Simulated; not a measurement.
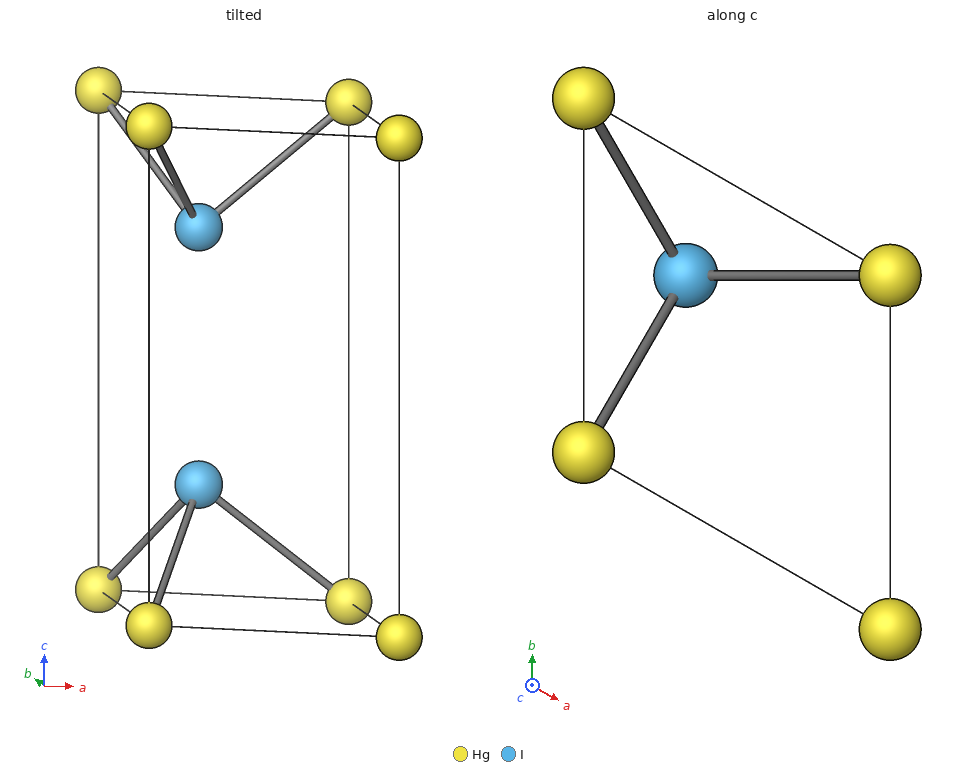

Figure: ball-and-stick view slightly off an axis and along the c axis. The conventional unit cell is drawn as a box. Cell: a = 4.16 Å, b = 4.16 Å, c = 7.92 Å, α = 90.00°, β = 90.00°, γ = 120.00°.

The structure was taken from a structure type filled with these elements by a generator (whether the compound takes this form wasn't checked). Earlier steps of the study may have refined or changed the cell and positions. It was the input of a calculation with the program.

> Describe the arrangement of the atoms.

Its composition is HgI2. It belongs to space group P-6m2 (No. 187) and has a primitive hexagonal lattice. Cell content 1 Hg, 2 I; Z = 1. Each Hg atom is coordinated by six I in a trigonal prismatic arrangement at about 3.1 Å. Each I atom has three Hg in a trigonal pyramidal arrangement at about 3.1 Å around it. The contacts within bonding distance build HgI2 layers parallel to (001).

The numbers come from DFT PBE+D3(BJ), scalar-relativistic, plane waves, PAW, using wavefunction cutoff 420 eV, a 12×12×6 k-point grid, Gaussian smearing of 0.02 eV, no spin polarisation.

> How large a gap does the method give, if there is one?

A semiconductor at this level, with a gap of 0.55 eV, indirect.

> What net charge does each kind of atom have (Bader)?

Hg +0.45 e; I -0.23 e.

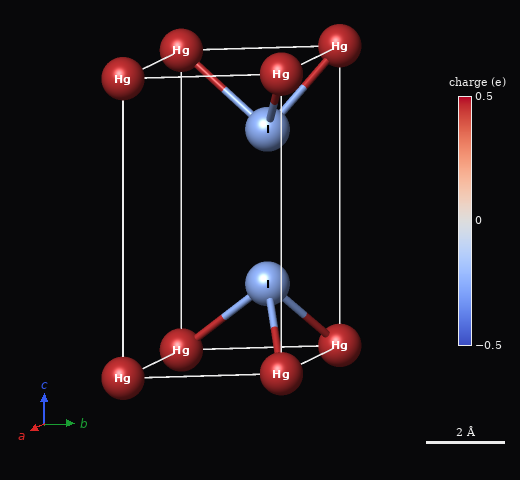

The atoms coloured by those charges. The run's cell of 3 atoms is drawn.

> Has the structure come to rest?

Yes. All forces vanish to within 0.01 eV/Å. The pressure is 0.0 GPa, close to zero.

The PBE+D3(BJ) single point behind this (3 atoms in its input) took 85 s on one thread of AMD EPYC 7R13 (Zen 3), with a peak memory of 0.76 GiB. Launch command: `dft run input.yaml --threads 1 --pin off --max-ram 2048MiB --backend cpu --events-out ev --progress --plain --runs-dir out`. The host was shared, so the time is rough. The program was a development build.
